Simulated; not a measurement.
Ba2ZrO4

Input file:

```
crystal:
  lattice:
    - [-2.1108134173, 2.1108134173, 6.7559580688]
    - [2.1108134173, -2.1108134173, 6.7559580688]
    - [2.1108134173, 2.1108134173, -6.7559580688]
  atoms:
    - { symbol: Ba, position: [0.3526944663, 0.3526944663, 0.0] }
    - { symbol: Ba, position: [0.6473055337, 0.6473055337, 0.0] }
    - { symbol: Zr, position: [0.0, 0.0, 0.0] }
    - { symbol: O, position: [0.5, 0.0, 0.5] }
    - { symbol: O, position: [0.0, 0.5, 0.5] }
    - { symbol: O, position: [0.8424543966, 0.8424543966, 0.0] }
    - { symbol: O, position: [0.1575456034, 0.1575456034, 0.0] }
basis:
  ecutwfc: 420
kpoints:
  mp_grid: { grid: [8, 8, 8] }
  band_path:
    path:
      - [[0.0, 0.0, 0.0], [0.0, 0.0, 0.5], [0.25, 0.25, 0.25], [0.0, 0.5, 0.0], [0.0, 0.0, 0.0], [0.5, 0.5, -0.5], [0.27440427, 0.72559573, -0.27440427]]
      - [[-0.27440427, 0.27440427, 0.27440427], [0.0, 0.0, 0.0]]
      - [[0.0, 0.0, 0.5], [-0.04880854, 0.04880854, 0.5]]
      - [[0.5, 0.5, -0.04880854], [0.5, 0.5, -0.5]]
    npoints: 14
hamiltonian:
  xc: pbe
scf:
  occupations: { method: gaussian, width: 0.02 }
  n_extra_bands: 17
output:
  forces: true
  stress: true
  eigenvalues: true
  populations: true
  dos: { projected: true, de: 0.02, nscf_kmesh: { grid: [12, 12, 12] } }
  bader: true
  write_density: true
  write_potential: true
  elf: true
  volumetric_format: npy
```

Run with:

```sh
dft run input.yaml --threads 1 --pin off --max-ram 2560MiB --backend cpu --events-out ev --progress --plain --runs-dir out
```

Below, planes, directions and counts refer to the conventional cell (a = 4.22 Å, b = 4.22 Å, c = 13.51 Å, α = 90.00°, β = 90.00°, γ = 90.00°).

Space group I4/mmm; a generated structure, not necessarily the stable one.

All numbers below come from an electronic-structure code, DFT PBE, scalar-relativistic, plane waves, PAW.

Core electrons are frozen (PAW), and the valence fields are smoothed inside the atomic spheres.

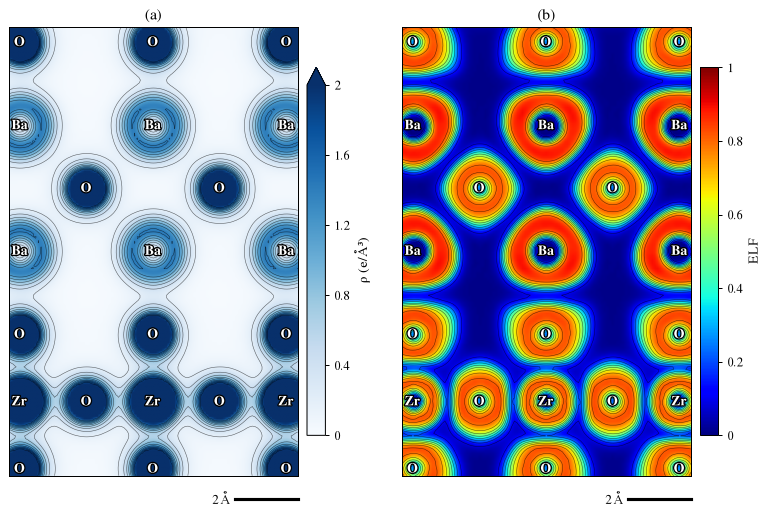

Figure 1. (a) valence charge density (pseudo); (b) electron localisation function on the (100) plane of the conventional cell.

Question: Read the bonding off the picture.

Answer:
- The section cuts through Ba, Zr and O sites.
- Zr–O (2.11 Å): the density is about 0.65 e/Å³ at the midpoint; the ELF peaks at about 0.85 in the valence shell of O, 0.6 Å from its nucleus, and drops to about 0.20 between the two atoms: no shared electron pair shows on this line.
- Ba–O (2.64 Å): the density is about 0.29 e/Å³ at the midpoint; the ELF is about 0.15 at the midpoint (an ionic contact with no shared pair).
- Ba–O (2.90 Å): the density is about 0.17 e/Å³ at the midpoint; the ELF is about 0.10 at the midpoint: an ionic contact with no shared pair.
- Between the atoms the lowest density in this plane is 0.01 e/Å³.
- The features right at Ba and Zr lie inside the PAW spheres, where the map follows smoothed inner orbitals and isn't to be read closely.

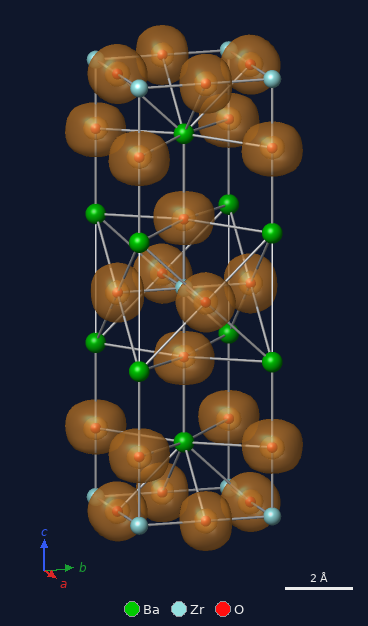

Figure 2. Isosurface of the electron localisation function at 0.7 (orange), seen slightly off an axis. Only the valence region is drawn (cores and ρ < 0.01 e/Å³ removed). Sticks mark near contacts.

Question: Identify the bonds, lone pairs and shells in this picture.

Answer: The surface consists of eight regions wrapped around O (the valence shell of each), counted in one cell of 14 atoms. Regions shared between cells count once.

Question: Which way does charge flow, and how much by Bader's partition?

Answer: Electrons move from Ba and Zr towards O. Bader charges: Ba +1.50, Zr +2.52 and O −1.38 e.

Question: Does the calculation make it a metal, or give it a gap?

Answer: It is gapped, with a Kohn–Sham gap of 3.1 eV at the computed k-points (the band edges may lie off the mesh, which would make the gap smaller).

Cost: a run of the PBE single point behind this (7 atoms in its input) took 2.5 min of wall time on one thread of Intel Xeon Platinum 8259CL (Skylake/Cascade Lake), with a peak memory of 0.81 GiB. The host was shared, so the time is rough. The program was a development build.
